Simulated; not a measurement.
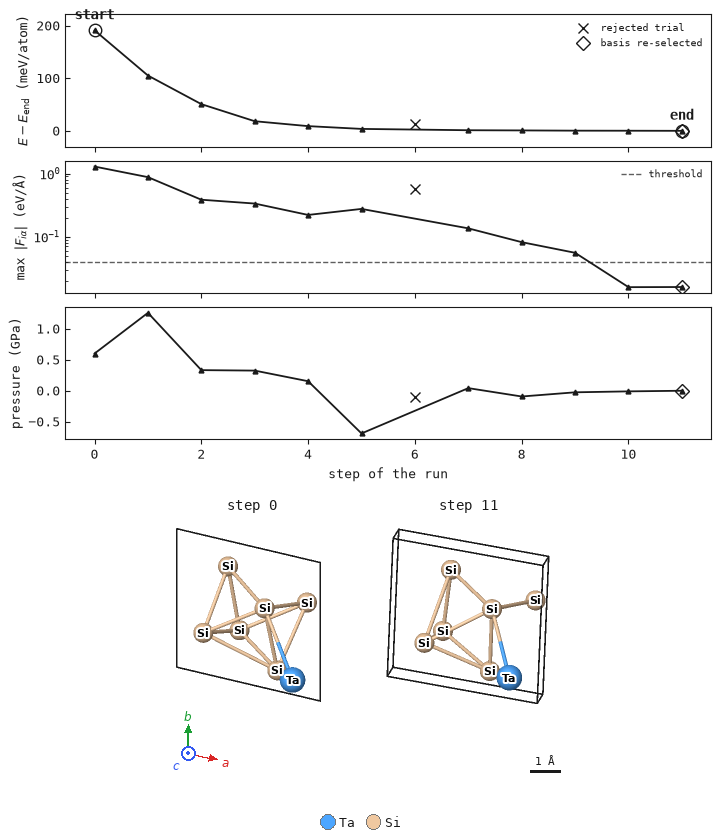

First and last geometry of a relaxation of crystalline TaSi₆ (a generated structure, set up in P1) (coarse preliminary run), with the history of the run. A ball-and-stick model of the cell of the calculation, seen along the c axis.

The calculation used an electronic-structure code, DFT PBE, scalar-relativistic, plane waves, PAW.

Input
```yaml
crystal:
  lattice:
    - [5.1234986884, 0.0, 0.0]
    - [-0.4820479588, 5.1905609678, 0.0]
    - [-1.2776206934, -2.4760762918, 4.4972746375]
  atoms:
    - { symbol: Ta, position: [0.8058338323, 0.1049815245, 0.9785386579] }
    - { symbol: Si, position: [0.4361635222, 0.373677198, 0.1422351841] }
    - { symbol: Si, position: [0.1840285037, 0.2935856172, 0.4766739892] }
    - { symbol: Si, position: [0.6112142478, 0.5749228241, 0.8644091724] }
    - { symbol: Si, position: [0.9066665664, 0.6888655663, 0.5409313132] }
    - { symbol: Si, position: [0.6996989049, 0.1485497097, 0.4655262967] }
    - { symbol: Si, position: [0.3563944226, 0.8154175602, 0.5316853866] }
basis:
  ecutwfc: 420
kpoints:
  mp_grid: { grid: [4, 4, 4] }
hamiltonian:
  xc: pbe
scf:
  occupations: { method: gaussian, width: 0.1 }
  lower_state_search: "off"
output:
  forces: true
  stress: true
  eigenvalues: true
relax:
  adjacent_minimum: "off"
  f_tol: 0.04
  max_steps: 70
  cell: { stress_tol: 0.4 }
```

Run as
```bash
dft run input.yaml --threads 1 --pin off --max-ram 2048MiB --backend cpu --events-out ev --progress --plain --runs-dir out
```

**Read the history and describe the run.**

It converged. After 9 accepted moves (11 points after the start) the energy has fallen by 191 meV per atom. Largest force component: 1.3 eV/Å at the start, 0.016 eV/Å at the end. The pressure goes from 0.60 to 0.00 GPa. The line search rejected the trial step at point 6 of the run, counted from 0. The SCF was repeated once at an unchanged geometry on a basis and grid sized afresh for the cell, which shifted the energy by 0.2 meV per atom at most. Si2 moves most relative to the cell: 0.63 Å along [−2 −1 −2]. Largest moves by element: Si 0.63 Å, Ta 0.21 Å. The drawn cell changes as follows: a 5.123 → 5.300 Å (+3.5 %), b 5.213 → 5.277 Å (+1.2 %), c 5.290 → 5.073 Å (−4.1 %), α 116.3° → 121.6°, β 104.0° → 105.6°, γ 95.3° → 90.1°; the volume changes by −4.1 %. Some distances before and after: Si2–Si3 3.262 → 2.451 Å, Si2–Si5 2.588 → 3.385 Å, Si4–Si6 3.142 → 2.627 Å, Si4–Si5 3.284 → 2.821 Å. Among the angles between lasting bonds that change: Ta1–Si2–Si7 144.2° → 110.6°, Ta1–Si2–Si4 122.8° → 153.7°, Si2–Si3–Si5 98.1° → 78.0°. The space group stays P1 (No. 1). Cost: 2.2 min on 1 thread of Arm Neoverse V2 (shared host), peak memory 0.39 GiB.
